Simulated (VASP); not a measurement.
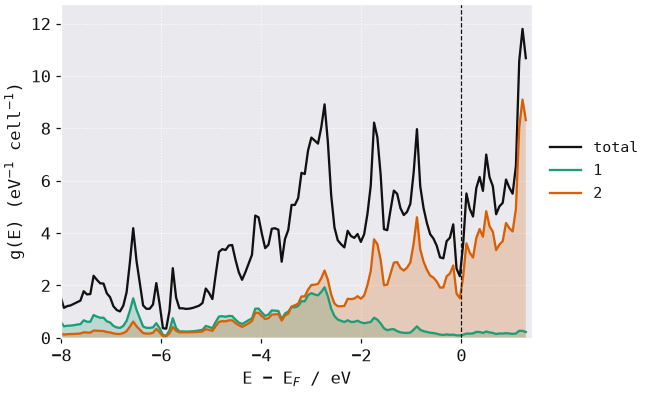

Density of states. Energies are counted from the Fermi level. The partial curves are projected inside the PAW spheres; the rest of the total lies in parts that aren't drawn and between the spheres.

Structure: TiSi, space group I4_1/amd, 8 atoms in the primitive cell; a = 3.568 Å, c = 18.810 Å (tetragonal axes).

VASP; PBE, VASP PAW PBE potentials, release 64 (Ti_sv, Si), no spin polarisation, no spin-orbit coupling, 12×12×12 k mesh in the self-consistent step, 520 eV cutoff, Gaussian smearing of 0.1 eV.

### Assign each number in the legend. The candidates: Si, Ti.

1 is Si; 2 is Ti.

### Metal or insulator, and how many states lie at the Fermi level?

It is a metal. The density of states is about 3.4 per eV and cell at the Fermi level (mean within 0.1 eV) and changes fast nearby: within 0.3 eV it runs from 2.3 to 5.7 per eV and cell.

The density of states was taken on a 18×18×18 mesh with the tetrahedron method. The cell was built by a generator and needn't be a form met in nature.

Timing: the VASP run behind this (8 atoms in its input) took 29 min (wall time) on 4 MPI ranks of Intel Xeon 6975P-C (Granite Rapids). Launch command: `mpirun -np 4 vasp_std > vasp.out`. The host was shared, so the time is rough.
